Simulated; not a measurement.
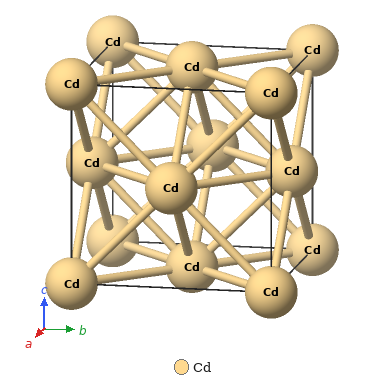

System: Cd, space group Fm-3m (No. 225). The picture shows the conventional cell.

Structure:
```
Cd
1.0
     0.00000    2.30304    2.30304
     2.30304    0.00000    2.30304
     2.30304    2.30304    0.00000
Cd
1
Cartesian
  0.0000 0.0000 0.0000
```

Method: plane-wave DFT, scalar-relativistic PAW made under PBE with cores redone for the functional, no dispersion; the given relaxed cell is scaled uniformly, energy at zero smearing counts from the unscaled cell, pressure at the given Fermi-Dirac smearing is positive in compression. Level: RPBE, no spin polarisation.

wave cutoff 420 eV; smearing width 0.1 eV; k mesh 13×13×13.

V(given) is 24.43 Å³/atom.

What does the calculation give for the energy change per atom and pressure against V/V(given)? The V/V(given) takes the values 0.88, 0.92, 0.96, 1.00, 1.04, 1.08, 1.12.

A third-order Birch–Murnaghan fit gives V0 = 24.35 Å³/atom, B0 = 31.3 GPa and B′ = 5.9. The energy change per atom is 43.49 meV at V/V(given) 0.88 and 27.70 meV at 1.12; the lowest computed point is at V/V(given) 1.00 (0.00 meV), in a single well. The pressure falls from 5.69 GPa at V/V(given) 0.88 to −2.51 GPa at 1.12, and changes sign near 1.00.

| V/V(given) | energy change per atom (meV) | pressure (GPa) |
| --- | --- | --- |
| 0.88 | 43.49 | 5.69 |
| 0.92 | 16.98 | 3.20 |
| 0.96 | 3.54 | 1.32 |
| 1.00 | 0.00 | −0.10 |
| 1.04 | 4.02 | −1.16 |
| 1.08 | 13.76 | −1.95 |
| 1.12 | 27.70 | −2.51 |

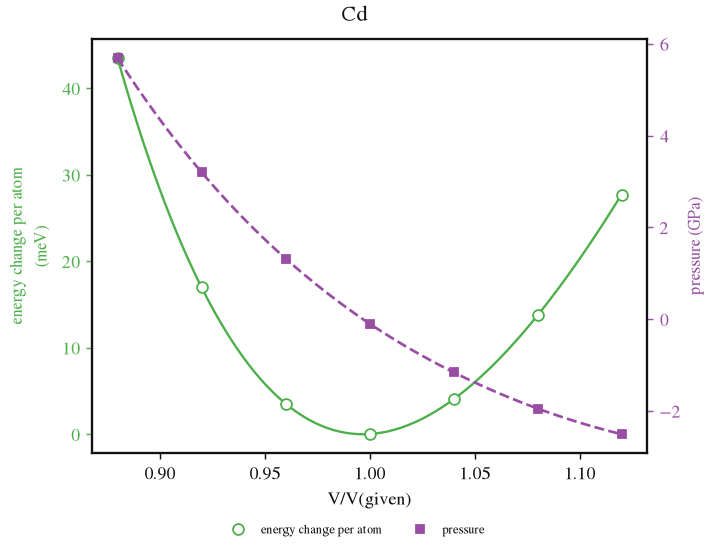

Time and hardware: 7 timed runs behind this (RPBE equation of state) took 0.63 to 0.9 s of wall time each (median 0.71 s), on 2 threads of AMD EPYC 9R14 (Zen 4). Launch command: `dft run input.yaml --threads 2 --pin off --max-ram 5120MiB --backend cpu --events-out ev --progress --plain --runs-dir out`. The hosts were shared with other jobs. The program was a development build.
